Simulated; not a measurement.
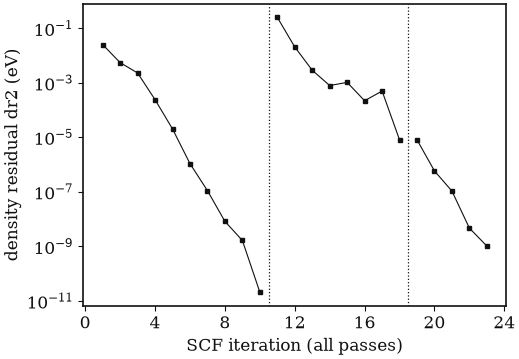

The plot shows the SCF iterations of a calculation: density residual dr2. The run starts with a semilocal functional; after that each stretch between dotted lines is one SCF of the hybrid functional between two exact rebuilds of the exchange operator by the outer loop. The starting density is a sum of atomic densities corrected by a trained network. The program stopped pass 2 early, since the exchange operator was about to change.

System: LaTe₂ (P4/nmm, 6 atoms in the cell).
Method: DFT HSE06, scalar-relativistic, plane waves, PAW; cutoff 420 eV, 6×6×4 k-mesh, Gaussian smearing of 0.05 eV.

> How did this run end?

It was still iterating, at step 23, when the time limit ended it. There are 3 passes, of 10, 8 and 5 iterations. In pass 3, the residual is still falling at the last step (down to 10⁻⁹).

> Read the residual at the first and at the last step drawn.

It starts near 0.03 and ends near 10⁻⁹ eV.

Run time: the HSE06 single point behind this (6 atoms in its input) was stopped at its time limit after 15 min of wall time on 4 threads of Arm Neoverse V1, with a peak memory of 5.6 GiB. The host was shared with other jobs. The program was a development build.
